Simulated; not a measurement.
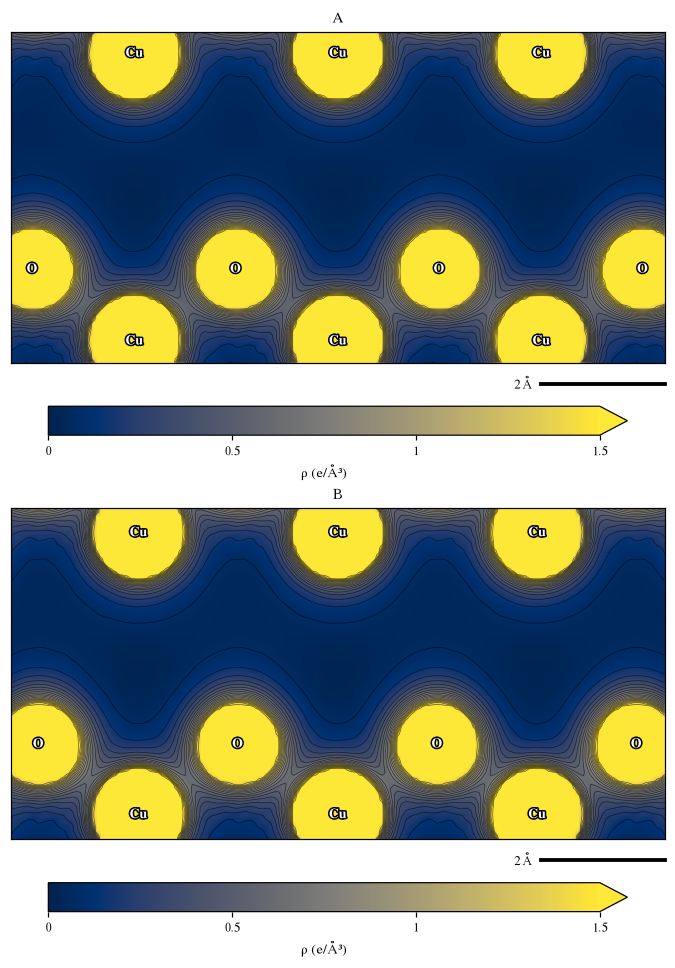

CuO. The valence charge density (pseudo) of two cells that differ in size, on the (11̄0) plane of each (indices in the axes of the calculation cell), at one length scale and on one colour scale: A has 12.6 Å³ an atom and B 11.8.

Theory: Kohn-Sham DFT of a periodic cell, PBE, built-in PAW.

The larger cell:

```
Cu O
1.0
     0.00000    2.32725    2.32725
     2.32725    0.00000    2.32725
     2.32725    2.32725    0.00000
Cu O
1 1
Direct
  0.00000 0.00000 0.00000
  0.25000 0.25000 0.25000
```

The smaller cell: a = 3.224 Å, b = 3.224 Å, c = 3.224 Å, α = 60.00°, β = 60.00°, γ = 60.00°.

Question: What does the compression do to the bonding and the properties?

Answer: From the larger cell to the smaller, the shortest Cu–O contact goes from 2.02 to 1.97 Å, and the density at its midpoint from 0.56 to 0.61 e/Å³; the pressure goes from −10 to −3.0 GPa.

Of two timed runs behind this (PBE single point; inputs of 2 atoms), the shorter took 1.5 s of wall time and the longer 1.6 s, on 2 threads of Intel Xeon Platinum 8488C (Sapphire Rapids). The hosts were shared, so the times are rough. The program was a development build.
